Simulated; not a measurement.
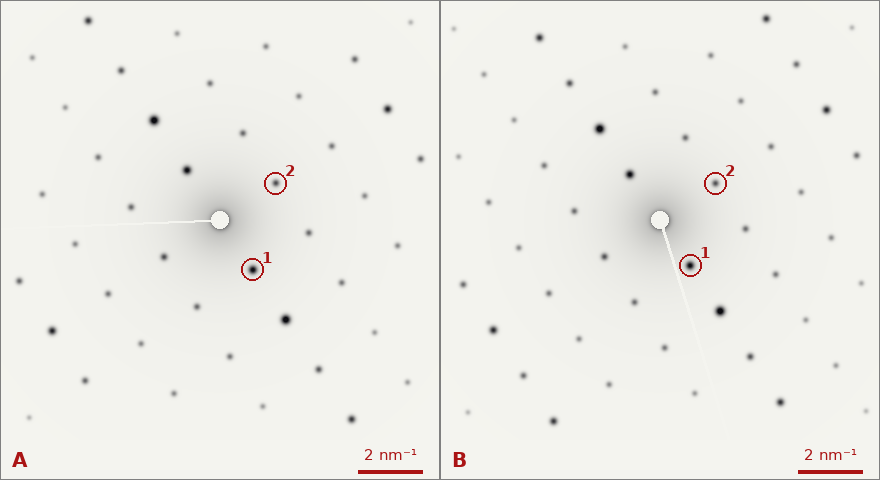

Kinematic electron diffraction patterns (120 kV, B = 0.5 Å², same scale) along [010] of the run's own cell, for the start and the end of one relaxation of WI3 with DFT PBE, scalar-relativistic, plane waves, PAW. k mesh 12×12×8. The start is a generated model structure, and the relaxation ends in the nearest stationary point of its symmetry, not necessarily the ground state. Spot 1 is 0 0 -1 and spot 2 is -1 0 0 in both.

Start structure:

```yaml
crystal:
  lattice:
    - [5.47756, 0.00000, 0.00000]
    - [-2.73878, 4.74371, 0.00000]
    - [0.00000, 0.00000, 5.78100]
  atoms:
    - { symbol: W, position: [0.00000, 0.00000, 0.00000] }
    - { symbol: I, position: [0.00000, 0.00000, 0.50000] }
    - { symbol: I, position: [0.33333, 0.66667, 0.00000] }
    - { symbol: I, position: [0.66667, 0.33333, 0.00000] }
```

Question: Which pattern belongs to the start structure, and which to the relaxed one?

Answer: B is the start: its cell gives d(1) = 5.781 Å, d(2) = 4.744 Å and an angle of 90.0°. A is the relaxed structure, with d(1) = 5.287 Å (-8.5 %), d(2) = 4.711 Å (-0.7 %) and 90.0°.

Question: Summarise the relaxation behind the change.

Answer: The volume changed by -9.8 % to 33.87 Å³ an atom; the fractional coordinates hardly changed; the space group stayed P6/mmm (No. 191); the free energy fell by 88 meV an atom. Relaxed cell: a = 5.439 Å, b = 5.439 Å, c = 5.287 Å, α = 90.00°, β = 90.00°, γ = 120.00°.

Run time: the PBE cell relaxation behind this (4 atoms in its input) took 91 s of wall time on one thread of Intel Xeon 6975P-C (Granite Rapids), with a peak memory of 0.73 GiB. The command was `dft run input.yaml --threads 1 --pin off --max-ram 2560MiB --backend cpu --events-out ev --progress --plain --runs-dir out`. The host was shared with other jobs. The program was a development build.
